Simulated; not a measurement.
## Run report: H₃BrO, geometry relaxation (part 3 of 3)

Continued. System: H₃BrO (Cmcm, 10 atoms in the cell). Method: DFT, PBEsol, plane waves, PAW, no spin polarisation; cutoff 420 eV, 6×6×4 k-mesh, Fermi–Dirac smearing of 0.03 eV. The structure was built on a prototype by a generator; it need not be a known phase.

Geometry of the input (Å; fractional positions):
```
1.6553  -5.2804  0.0000
1.6553  5.2804  0.0000
0.0000  0.0000  8.0684
H  0.8729  0.1271  0.5520
H  0.4549  0.5451  0.2500
H  0.5451  0.4549  0.7500
H  0.8729  0.1271  0.9480
H  0.1271  0.8729  0.0520
H  0.1271  0.8729  0.4480
Br 0.7579  0.2421  0.2500
Br 0.2421  0.7579  0.7500
O  0.5000  0.5000  0.5000
O  0.5000  0.5000  0.0000
```

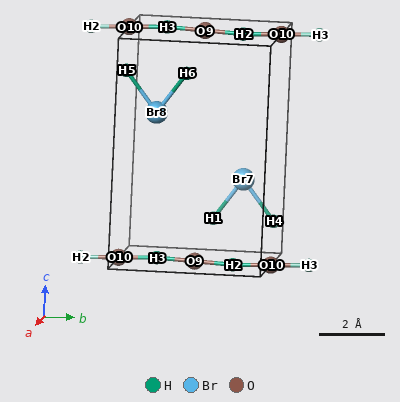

Figure 1. The geometry at step 24 of the log (ball-and-stick view of the reduced cell, seen slightly off an axis; neighbours outside the cell are drawn fainter; atoms are numbered from 1 in the order of the input).

### Trajectory as extended XYZ, continued
```
10
Lattice="1.5902 -6.2184 0.0000 1.5902 6.2184 0.0000 0.0000 0.0000 4.8758" Properties=species:S:1:pos:R:3:forces:R:3 step=14 energy=-6684.36313 pressure_GPa=-0.23
H     1.5902   -5.2298    2.1989    0.0000   0.0171  -0.0659
H     1.5902   -0.0491    1.2189    0.0000   0.0107   0.0000
H     1.5902    0.0491    3.6568    0.0000  -0.0107   0.0000
H     1.5902   -5.2298    5.1147    0.0000   0.0171   0.0659
H     1.5902    5.2298   -0.2390    0.0000  -0.0171  -0.0659
H     1.5902    5.2298    2.6769    0.0000  -0.0171   0.0659
Br    1.5902   -3.9667    1.2189    0.0000  -0.0090   0.0000
Br    1.5902    3.9667    3.6568    0.0000   0.0090   0.0000
O     1.5902    0.0000    2.4379    0.0000   0.0000   0.0000
O     1.5902    0.0000    0.0000    0.0000   0.0000   0.0000
10
Lattice="1.5831 -6.2143 0.0000 1.5831 6.2143 0.0000 0.0000 0.0000 4.8805" Properties=species:S:1:pos:R:3:forces:R:3 step=15 energy=-6684.36603 pressure_GPa=0.03
H     1.5831   -5.2246    2.1911    0.0000  -0.0029   0.0012
H     1.5831   -0.0505    1.2201    0.0000   0.0026   0.0000
H     1.5831    0.0505    3.6604    0.0000  -0.0026   0.0000
H     1.5831   -5.2246    5.1297    0.0000  -0.0029  -0.0012
H     1.5831    5.2246   -0.2492    0.0000   0.0029   0.0012
H     1.5831    5.2246    2.6895    0.0000   0.0029  -0.0012
Br    1.5831   -3.9573    1.2201    0.0000   0.0004   0.0000
Br    1.5831    3.9573    3.6604    0.0000  -0.0004   0.0000
O     1.5831    0.0000    2.4403    0.0000   0.0000   0.0000
O     1.5831    0.0000    0.0000    0.0000   0.0000   0.0000
10
Lattice="1.5823 -6.2210 0.0000 1.5823 6.2210 0.0000 0.0000 0.0000 4.8808" Properties=species:S:1:pos:R:3:forces:R:3 step=16 energy=-6684.36592 pressure_GPa=-0.00
H     1.5823   -5.2314    2.1913    0.0000   0.0002  -0.0015
H     1.5823   -0.0501    1.2202    0.0000   0.0000   0.0000
H     1.5823    0.0501    3.6606    0.0000   0.0000   0.0000
H     1.5823   -5.2314    5.1299    0.0000   0.0002   0.0015
H     1.5823    5.2314   -0.2491    0.0000  -0.0002  -0.0015
H     1.5823    5.2314    2.6895    0.0000  -0.0002   0.0015
Br    1.5823   -3.9635    1.2202    0.0000  -0.0027   0.0000
Br    1.5823    3.9635    3.6606    0.0000   0.0027   0.0000
O     1.5823    0.0000    2.4404    0.0000   0.0000   0.0000
O     1.5823    0.0000    0.0000    0.0000   0.0000   0.0000
10
Lattice="1.5823 -6.2210 0.0000 1.5823 6.2210 0.0000 0.0000 0.0000 4.8808" Properties=species:S:1:pos:R:3:forces:R:3 step=17 energy=-6684.44545 pressure_GPa=0.79
H     1.5823   -5.2314    2.1913    0.0000  -0.0028  -0.0029
H     1.5823   -0.0501    1.2202    0.0000   0.0028   0.0000
H     1.5823    0.0501    3.6606    0.0000  -0.0028   0.0000
H     1.5823   -5.2314    5.1299    0.0000  -0.0028   0.0029
H     1.5823    5.2314   -0.2491    0.0000   0.0028  -0.0029
H     1.5823    5.2314    2.6895    0.0000   0.0028   0.0029
Br    1.5823   -3.9635    1.2202    0.0000  -0.0073   0.0000
Br    1.5823    3.9635    3.6606    0.0000   0.0073   0.0000
O     1.5823    0.0000    2.4404    0.0000   0.0000   0.0000
O     1.5823    0.0000    0.0000    0.0000   0.0000   0.0000
10
Lattice="1.5744 -6.4851 0.0000 1.5744 6.4851 0.0000 0.0000 0.0000 4.8625" Properties=species:S:1:pos:R:3:forces:R:3 step=18 energy=-6684.48600 pressure_GPa=0.30
H     1.5744   -5.4790    2.1879    0.0000  -0.0408  -0.0253
H     1.5744   -0.0492    1.2156    0.0000  -0.0017   0.0000
H     1.5744    0.0492    3.6469    0.0000   0.0017   0.0000
H     1.5744   -5.4790    5.1059    0.0000  -0.0408   0.0253
H     1.5744    5.4790   -0.2434    0.0000   0.0408  -0.0253
H     1.5744    5.4790    2.6746    0.0000   0.0408   0.0253
Br    1.5744   -4.2079    1.2156    0.0000   0.0436   0.0000
Br    1.5744    4.2079    3.6469    0.0000  -0.0436   0.0000
O     1.5744    0.0000    2.4313    0.0000   0.0000   0.0000
O     1.5744    0.0000    0.0000    0.0000   0.0000   0.0000
10
Lattice="1.5680 -6.7491 0.0000 1.5680 6.7491 0.0000 0.0000 0.0000 4.8398" Properties=species:S:1:pos:R:3:forces:R:3 step=19 energy=-6684.49384 pressure_GPa=-0.34
H     1.5680   -5.7467    2.1699    0.0000   0.0520  -0.0253
H     1.5680   -0.0535    1.2099    0.0000   0.0092   0.0000
H     1.5680    0.0535    3.6298    0.0000  -0.0092   0.0000
H     1.5680   -5.7467    5.0898    0.0000   0.0520   0.0253
H     1.5680    5.7467   -0.2500    0.0000  -0.0520  -0.0253
H     1.5680    5.7467    2.6699    0.0000  -0.0520   0.0253
Br    1.5680   -4.4498    1.2099    0.0000  -0.1110   0.0000
Br    1.5680    4.4498    3.6298    0.0000   0.1110   0.0000
O     1.5680    0.0000    2.4199    0.0000   0.0000   0.0000
O     1.5680    0.0000    0.0000    0.0000   0.0000   0.0000
10
Lattice="1.5674 -6.7297 0.0000 1.5674 6.7297 0.0000 0.0000 0.0000 4.8402" Properties=species:S:1:pos:R:3:forces:R:3 step=20 energy=-6684.49561 pressure_GPa=-0.03
H     1.5674   -5.7258    2.1708    0.0000   0.0078  -0.0046
H     1.5674   -0.0527    1.2101    0.0000   0.0040   0.0000
H     1.5674    0.0527    3.6302    0.0000  -0.0040   0.0000
H     1.5674   -5.7258    5.0895    0.0000   0.0078   0.0046
H     1.5674    5.7258   -0.2493    0.0000  -0.0078  -0.0046
H     1.5674    5.7258    2.6694    0.0000  -0.0078   0.0046
Br    1.5674   -4.4370    1.2101    0.0000  -0.0066   0.0000
Br    1.5674    4.4370    3.6302    0.0000   0.0066   0.0000
O     1.5674    0.0000    2.4201    0.0000   0.0000   0.0000
O     1.5674    0.0000    0.0000    0.0000   0.0000   0.0000
10
Lattice="1.5675 -6.7320 0.0000 1.5675 6.7320 0.0000 0.0000 0.0000 4.8386" Properties=species:S:1:pos:R:3:forces:R:3 step=21 energy=-6684.49559 pressure_GPa=0.00
H     1.5675   -5.7268    2.1701    0.0000   0.0004   0.0006
H     1.5675   -0.0509    1.2096    0.0000  -0.0075   0.0000
H     1.5675    0.0509    3.6289    0.0000   0.0075   0.0000
H     1.5675   -5.7268    5.0877    0.0000   0.0004  -0.0006
H     1.5675    5.7268   -0.2492    0.0000  -0.0004   0.0006
H     1.5675    5.7268    2.6685    0.0000  -0.0004  -0.0006
Br    1.5675   -4.4386    1.2096    0.0000  -0.0003   0.0000
Br    1.5675    4.4386    3.6289    0.0000   0.0003   0.0000
O     1.5675    0.0000    2.4193    0.0000   0.0000   0.0000
O     1.5675    0.0000    0.0000    0.0000   0.0000   0.0000
10
Lattice="1.5675 -6.7320 0.0000 1.5675 6.7320 0.0000 0.0000 0.0000 4.8386" Properties=species:S:1:pos:R:3:forces:R:3 step=22 energy=-6684.52855 pressure_GPa=0.39
H     1.5675   -5.7268    2.1701    0.0000  -0.0009   0.0005
H     1.5675   -0.0509    1.2096    0.0000  -0.0070   0.0000
H     1.5675    0.0509    3.6289    0.0000   0.0070   0.0000
H     1.5675   -5.7268    5.0877    0.0000  -0.0009  -0.0005
H     1.5675    5.7268   -0.2492    0.0000   0.0009   0.0005
H     1.5675    5.7268    2.6685    0.0000   0.0009  -0.0005
Br    1.5675   -4.4386    1.2096    0.0000  -0.0012   0.0000
Br    1.5675    4.4386    3.6289    0.0000   0.0012   0.0000
O     1.5675    0.0000    2.4193    0.0000   0.0000   0.0000
O     1.5675    0.0000    0.0000    0.0000   0.0000   0.0000
10
Lattice="1.5663 -6.8534 0.0000 1.5663 6.8534 0.0000 0.0000 0.0000 4.8366" Properties=species:S:1:pos:R:3:forces:R:3 step=23 energy=-6684.53201 pressure_GPa=0.14
H     1.5663   -5.8425    2.1691    0.0000  -0.0071  -0.0045
H     1.5663   -0.0525    1.2092    0.0000   0.0035   0.0000
H     1.5663    0.0525    3.6275    0.0000  -0.0035   0.0000
H     1.5663   -5.8425    5.0859    0.0000  -0.0071   0.0045
H     1.5663    5.8425   -0.2492    0.0000   0.0071  -0.0045
H     1.5663    5.8425    2.6675    0.0000   0.0071   0.0045
Br    1.5663   -4.5519    1.2092    0.0000  -0.0136   0.0000
Br    1.5663    4.5519    3.6275    0.0000   0.0136   0.0000
O     1.5663    0.0000    2.4183    0.0000   0.0000   0.0000
O     1.5663    0.0000    0.0000    0.0000   0.0000   0.0000
10
Lattice="1.5660 -6.9953 0.0000 1.5660 6.9953 0.0000 0.0000 0.0000 4.8340" Properties=species:S:1:pos:R:3:forces:R:3 step=24 energy=-6684.52985 pressure_GPa=0.01
H     1.5660   -5.9856    2.1662    0.0000   0.0024   0.0011
H     1.5660   -0.0522    1.2085    0.0000  -0.0022   0.0000
H     1.5660    0.0522    3.6255    0.0000   0.0022   0.0000
H     1.5660   -5.9856    5.0849    0.0000   0.0024  -0.0011
H     1.5660    5.9856   -0.2509    0.0000  -0.0024   0.0011
H     1.5660    5.9856    2.6679    0.0000  -0.0024  -0.0011
Br    1.5660   -4.6922    1.2085    0.0000   0.0022   0.0000
Br    1.5660    4.6922    3.6255    0.0000  -0.0022   0.0000
O     1.5660    0.0000    2.4170    0.0000   0.0000   0.0000
O     1.5660    0.0000    0.0000    0.0000   0.0000   0.0000
10
Lattice="1.5657 -7.0062 0.0000 1.5657 7.0062 0.0000 0.0000 0.0000 4.8331" Properties=species:S:1:pos:R:3:forces:R:3 step=25 energy=-6684.52951 pressure_GPa=0.00
H     1.5657   -5.9953    2.1660    0.0000  -0.0002  -0.0004
H     1.5657   -0.0525    1.2083    0.0000   0.0001   0.0000
H     1.5657    0.0525    3.6248    0.0000  -0.0001   0.0000
H     1.5657   -5.9953    5.0836    0.0000  -0.0002   0.0004
H     1.5657    5.9953   -0.2505    0.0000   0.0002  -0.0004
H     1.5657    5.9953    2.6670    0.0000   0.0002   0.0004
Br    1.5657   -4.7018    1.2083    0.0000  -0.0010   0.0000
Br    1.5657    4.7018    3.6248    0.0000   0.0010   0.0000
O     1.5657    0.0000    2.4165    0.0000   0.0000   0.0000
O     1.5657    0.0000    0.0000    0.0000   0.0000   0.0000
10
Lattice="1.5657 -7.0062 0.0000 1.5657 7.0062 0.0000 0.0000 0.0000 4.8331" Properties=species:S:1:pos:R:3:forces:R:3 step=26 energy=-6684.54227 pressure_GPa=0.05
H     1.5657   -5.9953    2.1660    0.0000  -0.0006  -0.0004
H     1.5657   -0.0525    1.2083    0.0000   0.0003   0.0000
H     1.5657    0.0525    3.6248    0.0000  -0.0003   0.0000
H     1.5657   -5.9953    5.0836    0.0000  -0.0006   0.0004
H     1.5657    5.9953   -0.2505    0.0000   0.0006  -0.0004
H     1.5657    5.9953    2.6670    0.0000   0.0006   0.0004
Br    1.5657   -4.7018    1.2083    0.0000  -0.0014   0.0000
Br    1.5657    4.7018    3.6248    0.0000   0.0014   0.0000
O     1.5657    0.0000    2.4165    0.0000   0.0000   0.0000
O     1.5657    0.0000    0.0000    0.0000   0.0000   0.0000
10
Lattice="1.5648 -7.0733 0.0000 1.5648 7.0733 0.0000 0.0000 0.0000 4.8310" Properties=species:S:1:pos:R:3:forces:R:3 step=27 energy=-6684.54112 pressure_GPa=0.02
H     1.5648   -6.0612    2.1648    0.0000  -0.0013   0.0009
H     1.5648   -0.0527    1.2078    0.0000   0.0005   0.0000
H     1.5648    0.0527    3.6233    0.0000  -0.0005   0.0000
H     1.5648   -6.0612    5.0818    0.0000  -0.0013  -0.0009
H     1.5648    6.0612   -0.2507    0.0000   0.0013   0.0009
H     1.5648    6.0612    2.6662    0.0000   0.0013  -0.0009
Br    1.5648   -4.7667    1.2078    0.0000  -0.0011   0.0000
Br    1.5648    4.7667    3.6233    0.0000   0.0011   0.0000
O     1.5648    0.0000    2.4155    0.0000   0.0000   0.0000
O     1.5648    0.0000    0.0000    0.0000   0.0000   0.0000
10
Lattice="1.5621 -7.1102 0.0000 1.5621 7.1102 0.0000 0.0000 0.0000 4.8302" Properties=species:S:1:pos:R:3:forces:R:3 step=28 energy=-6684.54024 pressure_GPa=0.01
H     1.5621   -6.0971    2.1656    0.0000   0.0057  -0.0108
H     1.5621   -0.0517    1.2075    0.0000  -0.0051   0.0000
H     1.5621    0.0517    3.6226    0.0000   0.0051   0.0000
H     1.5621   -6.0971    5.0797    0.0000   0.0057   0.0108
H     1.5621    6.0971   -0.2495    0.0000  -0.0057  -0.0108
H     1.5621    6.0971    2.6646    0.0000  -0.0057   0.0108
Br    1.5621   -4.8009    1.2075    0.0000  -0.0176   0.0000
Br    1.5621    4.8009    3.6226    0.0000   0.0176   0.0000
O     1.5621    0.0000    2.4151    0.0000   0.0000   0.0000
O     1.5621    0.0000    0.0000    0.0000   0.0000   0.0000
10
Lattice="1.5641 -7.1111 0.0000 1.5641 7.1111 0.0000 0.0000 0.0000 4.8303" Properties=species:S:1:pos:R:3:forces:R:3 step=29 energy=-6684.54002 pressure_GPa=0.01
H     1.5641   -6.0985    2.1644    0.0000  -0.0007   0.0001
H     1.5641   -0.0526    1.2076    0.0000  -0.0002   0.0000
H     1.5641    0.0526    3.6227    0.0000   0.0002   0.0000
H     1.5641   -6.0985    5.0809    0.0000  -0.0007  -0.0001
H     1.5641    6.0985   -0.2507    0.0000   0.0007   0.0001
H     1.5641    6.0985    2.6658    0.0000   0.0007  -0.0001
Br    1.5641   -4.8035    1.2076    0.0000  -0.0001   0.0000
Br    1.5641    4.8035    3.6227    0.0000   0.0001   0.0000
O     1.5641    0.0000    2.4151    0.0000   0.0000   0.0000
O     1.5641    0.0000    0.0000    0.0000   0.0000   0.0000
10
Lattice="1.5641 -7.1111 0.0000 1.5641 7.1111 0.0000 0.0000 0.0000 4.8303" Properties=species:S:1:pos:R:3:forces:R:3 step=30 energy=-6684.54367 pressure_GPa=0.02
H     1.5641   -6.0985    2.1644    0.0000  -0.0008   0.0001
H     1.5641   -0.0526    1.2076    0.0000  -0.0002   0.0000
H     1.5641    0.0526    3.6227    0.0000   0.0002   0.0000
H     1.5641   -6.0985    5.0809    0.0000  -0.0008  -0.0001
H     1.5641    6.0985   -0.2507    0.0000   0.0008   0.0001
H     1.5641    6.0985    2.6658    0.0000   0.0008  -0.0001
Br    1.5641   -4.8035    1.2076    0.0000  -0.0002   0.0000
Br    1.5641    4.8035    3.6227    0.0000   0.0002   0.0000
O     1.5641    0.0000    2.4151    0.0000   0.0000   0.0000
O     1.5641    0.0000    0.0000    0.0000   0.0000   0.0000
10
Lattice="1.5639 -7.1311 0.0000 1.5639 7.1311 0.0000 0.0000 0.0000 4.8299" Properties=species:S:1:pos:R:3:forces:R:3 step=31 energy=-6684.54312 pressure_GPa=0.01
H     1.5639   -6.1185    2.1642    0.0000   0.0002  -0.0002
H     1.5639   -0.0528    1.2075    0.0000   0.0005   0.0000
H     1.5639    0.0528    3.6224    0.0000  -0.0005   0.0000
H     1.5639   -6.1185    5.0806    0.0000   0.0002   0.0002
H     1.5639    6.1185   -0.2507    0.0000  -0.0002  -0.0002
H     1.5639    6.1185    2.6657    0.0000  -0.0002   0.0002
Br    1.5639   -4.8231    1.2075    0.0000  -0.0008   0.0000
Br    1.5639    4.8231    3.6224    0.0000   0.0008   0.0000
O     1.5639    0.0000    2.4149    0.0000   0.0000   0.0000
O     1.5639    0.0000    0.0000    0.0000   0.0000   0.0000
10
Lattice="1.5638 -7.1436 0.0000 1.5638 7.1436 0.0000 0.0000 0.0000 4.8297" Properties=species:S:1:pos:R:3:forces:R:3 step=32 energy=-6684.54273 pressure_GPa=0.00
H     1.5638   -6.1308    2.1640    0.0000   0.0000   0.0001
H     1.5638   -0.0528    1.2074    0.0000   0.0005   0.0000
H     1.5638    0.0528    3.6223    0.0000  -0.0005   0.0000
H     1.5638   -6.1308    5.0805    0.0000   0.0000  -0.0001
H     1.5638    6.1308   -0.2508    0.0000   0.0000   0.0001
H     1.5638    6.1308    2.6657    0.0000   0.0000  -0.0001
Br    1.5638   -4.8353    1.2074    0.0000  -0.0002   0.0000
Br    1.5638    4.8353    3.6223    0.0000   0.0002   0.0000
O     1.5638    0.0000    2.4148    0.0000   0.0000   0.0000
O     1.5638    0.0000    0.0000    0.0000   0.0000   0.0000
10
Lattice="1.5638 -7.1436 0.0000 1.5638 7.1436 0.0000 0.0000 0.0000 4.8297" Properties=species:S:1:pos:R:3:forces:R:3 step=33 energy=-6684.54378 pressure_GPa=0.00
H     1.5638   -6.1308    2.1640    0.0000   0.0000   0.0002
H     1.5638   -0.0528    1.2074    0.0000   0.0006   0.0000
H     1.5638    0.0528    3.6223    0.0000  -0.0006   0.0000
H     1.5638   -6.1308    5.0805    0.0000   0.0000  -0.0002
H     1.5638    6.1308   -0.2508    0.0000   0.0000   0.0002
H     1.5638    6.1308    2.6657    0.0000   0.0000  -0.0002
Br    1.5638   -4.8353    1.2074    0.0000  -0.0002   0.0000
Br    1.5638    4.8353    3.6223    0.0000   0.0002   0.0000
O     1.5638    0.0000    2.4148    0.0000   0.0000   0.0000
O     1.5638    0.0000    0.0000    0.0000   0.0000   0.0000
```

### Summary

```json
{"quantity": "outcome", "value": "converged"}
{"quantity": "space group (tolerance 0.01 Å)", "value": "Cmcm (63)"}
{"quantity": "electrons treated", "value": "32"}
{"quantity": "free energy", "value": "−6684.5438 eV"}
{"quantity": "Fermi energy", "value": "3.467 eV"}
{"quantity": "pressure", "value": "0.00 GPa"}
{"quantity": "final volume", "value": "107.91 Å³"}
{"quantity": "largest force (length of the vector) at the end", "value": "0.001 eV/Å"}
{"quantity": "final cell", "value": "a = 7.313 Å, b = 7.313 Å, c = 4.830 Å, α = 90.00°, β = 90.00°, γ = 155.30°"}
{"quantity": "hardware", "value": "4 threads of Arm Neoverse V1, 112 GiB of memory available, shared host"}
{"quantity": "wall time", "value": "59 s (CPU time 3.5 min)"}
{"quantity": "peak memory", "value": "0.52 GiB"}
```
